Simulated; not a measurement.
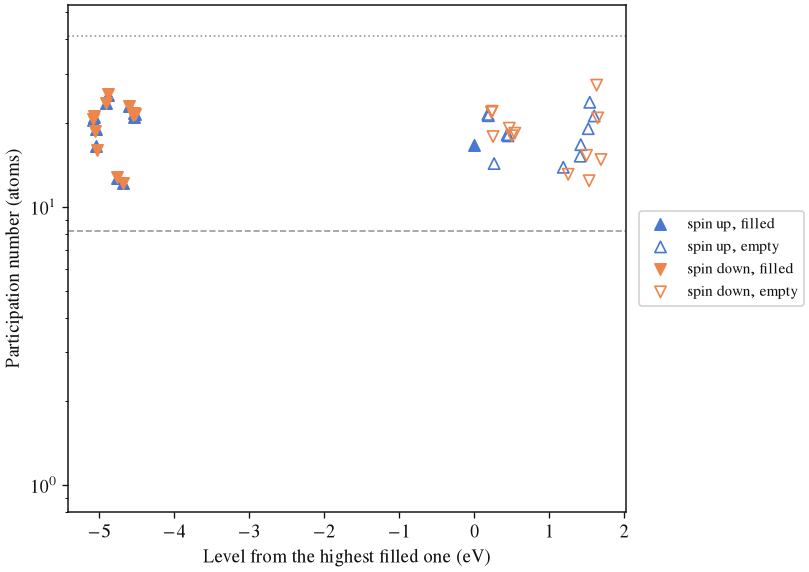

Levels near the gap of a 41-atom cell against the number of atoms over which each spreads (dotted: all atoms; dashed: a fifth of them). Host BaZrO₃.

The material is Ba8Zr8O24Li (defect cell), 41 atoms in the cell.

Computed with an electronic-structure code: DFT, r2SCAN, PAW, plane waves, one k point, (0.25, 0.25, 0.25), 500 eV cutoff, Fermi-Dirac smearing of 0.01 eV.

**Which of these levels are localised (under the dashed line)?**

No level is localised: every one shown spreads over more than a fifth of the cell's atoms.

**What is the spin state?**

The cell's moment is 1.0 μB.

One k point in a finite cell, so levels carry errors of tenths of an eV.

Cost: a run of the r2SCAN single point behind this (41 atoms in its input) needed 46 s (wall time) on 8 threads of Arm Neoverse V2. The host was shared, so the time is rough. The program was a development build.
